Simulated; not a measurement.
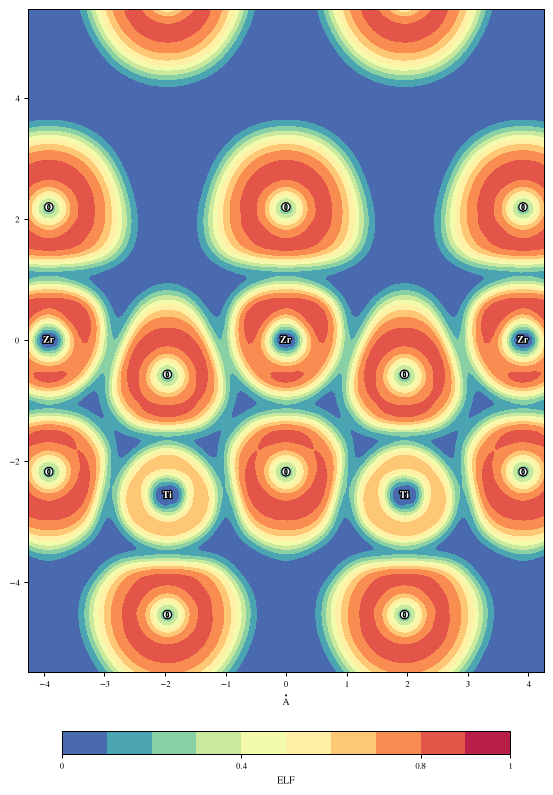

The picture shows: ZrTiO4. ELF on the (100) plane of the conventional cell.

Space group I-4m2; a structure generated by program, which may or may not match a known phase; computed without spin polarisation.

Computed with DFT PBE, scalar-relativistic, plane waves, PAW.

Core electrons are frozen (PAW), and the valence fields are smoothed inside the atomic spheres.

```
CELL_PARAMETERS angstrom
3.91687 0.00000 0.00000
0.00000 3.91687 0.00000
0.00000 0.00000 10.25199
ATOMIC_POSITIONS crystal
Zr 0.00000 0.50000 0.25000
Zr 0.50000 0.00000 0.75000
Ti 0.00000 0.00000 0.00000
Ti 0.50000 0.50000 0.50000
O 0.00000 0.00000 0.19354
O 0.50000 0.50000 0.69354
O 0.00000 0.50000 0.46329
O 0.50000 0.00000 0.96329
O 0.00000 0.50000 0.03671
O 0.50000 0.00000 0.53671
O 0.00000 0.00000 0.80646
O 0.50000 0.50000 0.30646
```

Q: Read the bonding off the picture.

A: The section cuts through Zr, Ti and O sites. Ti–O (1.98 Å): the ELF peaks at about 0.85 in the valence shell of O, 0.6 Å from its nucleus, and is about 0.20 at the midpoint: no shared electron pair shows on this line. Zr–O (2.04 Å): the ELF peaks at about 0.80 in the valence shell of O, 0.6 Å from its nucleus, and drops to about 0.25 between the two atoms; no localised pair shows between them. Zr–O (2.19 Å): the ELF peaks at about 0.85 in the valence shell of O, 0.6 Å from its nucleus, and drops to about 0.20 between the two atoms: no shared electron pair shows on this line. The features right at Zr and Ti lie inside the PAW spheres, where the map follows smoothed inner orbitals and isn't to be read closely.

The PBE cell relaxation behind this (6 atoms in its input) needed 2 min of wall time on one thread of Intel Xeon Platinum 8488C (Sapphire Rapids), with a peak memory of 0.55 GiB. Command: `dft run input.yaml --threads 1 --pin off --max-ram 2560MiB --backend cpu --events-out ev --progress --plain --runs-dir out`. The host was shared, and the program was a development build.
